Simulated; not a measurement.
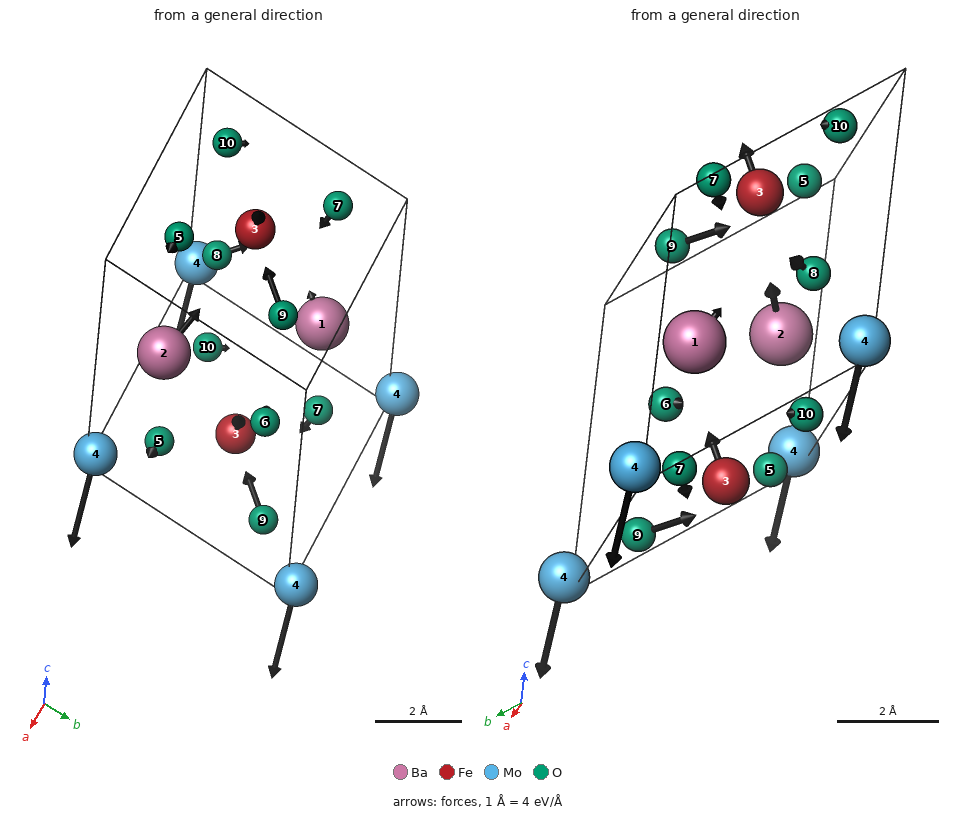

Structure drawing (spheres-only), viewed from two general directions. The cell (the run's own, in a reduced setting) is drawn as a box. The arrows are the computed forces on the atoms.

System: Ba2FeMoO6. Setup: DFT, PAW plane waves, PBE; a basis cut at 420 eV, k-points about 0.34 Å⁻¹ apart, Fermi-Dirac smearing of 0.1 eV, no spin polarisation (a spin-restricted run, not always the ground state).

Has this structure been optimised to equilibrium?

Answer. No. The atoms still feel forces of up to about 7.4 eV/Å, far above a usual threshold of 0.01 to 0.03 eV/Å.

Find the atom with the largest force.

Answer. Mo4, about 7.4 eV/Å.

The picture shows a known structure type with the cell strained and the atoms shaken on purpose; the geometry isn't optimised. A calculation with the program used it as input.

Run time: the run behind this (10 atoms in its input) needed 43 s (wall time) on 2 threads (processor not recorded). The program was a development build.
